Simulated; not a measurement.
CdO

```xyz
2
Lattice="2.8886 0.0000 0.0000 0.0000 2.8886 0.0000 0.0000 0.0000 2.8886" Properties=species:S:1:pos:R:3 pbc="T T T"
Cd    0.0000    0.0000    0.0000
O     1.4443    1.4443    1.4443
```

Space group Pm-3m; started from the CsCl prototype, which need not be the ambient phase.

All numbers below come from DFT, HSE06, plane waves, PAW.

Predict the valence pseudo-density and electron localisation function between the atoms.

Answer. Cd–O (2.50 Å): the density is about 0.26 e/Å³ at the midpoint; the ELF is about 0.10 at the midpoint; no localised pair shows between them.

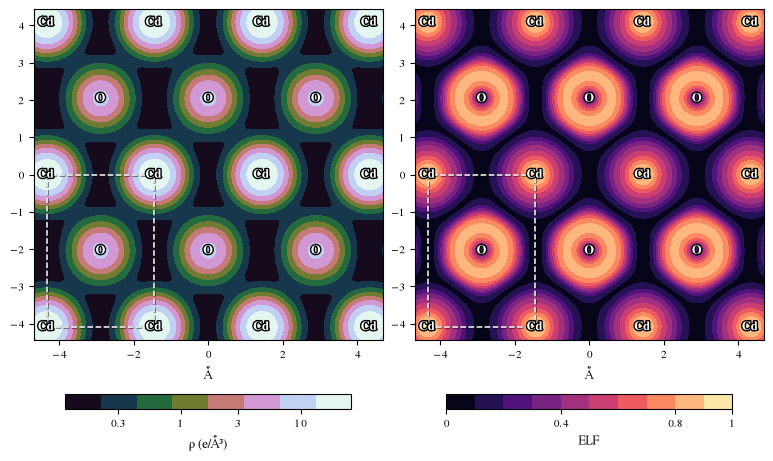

Computed valence pseudo-density and electron localisation function on the (101) plane of the conventional cell, in this order. 

The HSE06 single point behind this (2 atoms in its input) took 12 s of wall time on 4 threads (processor not recorded). The program was a development build.
